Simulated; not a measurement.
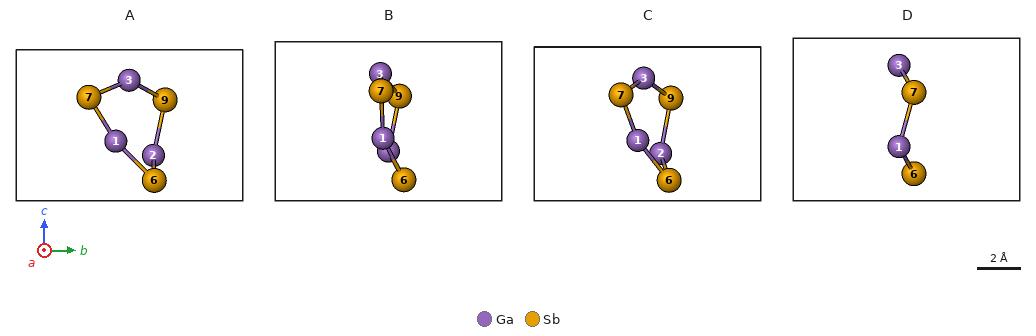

4 geometries from one relaxation of a wire of composition GaSb, in shuffled order. The picture is a ball-and-stick view of the cell of the calculation, with the vacuum cut short, seen along the a axis.

Case: armchair ribbon, 5 formula units a period.

Level of theory: DFT PBE, scalar-relativistic, plane waves, PAW. Set-up: plane-wave cutoff 420 eV; k-point mesh 1 × 1 × 5; occupations gaussian; smearing width 0.05 eV; no spin polarisation; cell relaxed at fixed a, b, alpha, beta, gamma; force threshold 0.02 eV/Å; at most 45 steps.

Put them in the order of the run, from the start to the converged end.

D, B, C, A. They are steps 0, 6, 11, 23, at +2.369 eV per cell of the calculation, +0.488 eV per cell of the calculation, +0.129 eV per cell of the calculation relative to the last. After 20 accepted moves (23 points after the start) the energy has fallen by 2.369 eV per cell of the calculation. The largest force component goes from 0.64 to 0.0075 eV/Å. The line search rejected the trial steps at points 18, 21 of the run, counted from 0. The SCF was repeated once at an unchanged geometry on a basis and grid sized afresh for the cell, which shifted the energy by 4.4 meV per cell of the calculation at most. The largest moves relative to the centre of the atoms, 2.42 Å, are those of Sb atoms. By element the largest moves are Sb 2.42 Å, Ga 1.64 Å. Along the periodic axis the drawn cell goes c 7.579 → 7.035 Å (−7.2 %). Near-neighbour distances that change, for instance: Ga–Sb 2.621 → 2.487 Å, Ga–Sb 2.621 → 2.683 Å, Ga–Sb 2.621 → 2.584 Å, Ga–Sb 2.621 → 2.636 Å. Among the angles between lasting bonds that change: Sb–Ga–Sb 113.2° → 166.4°, Ga–Sb–Ga 113.2° → 74.1°, Ga–Sb–Ga 113.2° → 80.7°.

Timing: the PBE cell relaxation behind this (10 atoms in its input) took 4.7 min of wall time on 4 threads of Arm Neoverse V2, with a peak memory of 1.9 GiB. Command: `dft run input.yaml --threads 4 --pin off --max-ram 11264MiB --backend cpu --events-out ev --progress --plain --runs-dir out`. The host was shared, so the time is rough. The program was a development build.
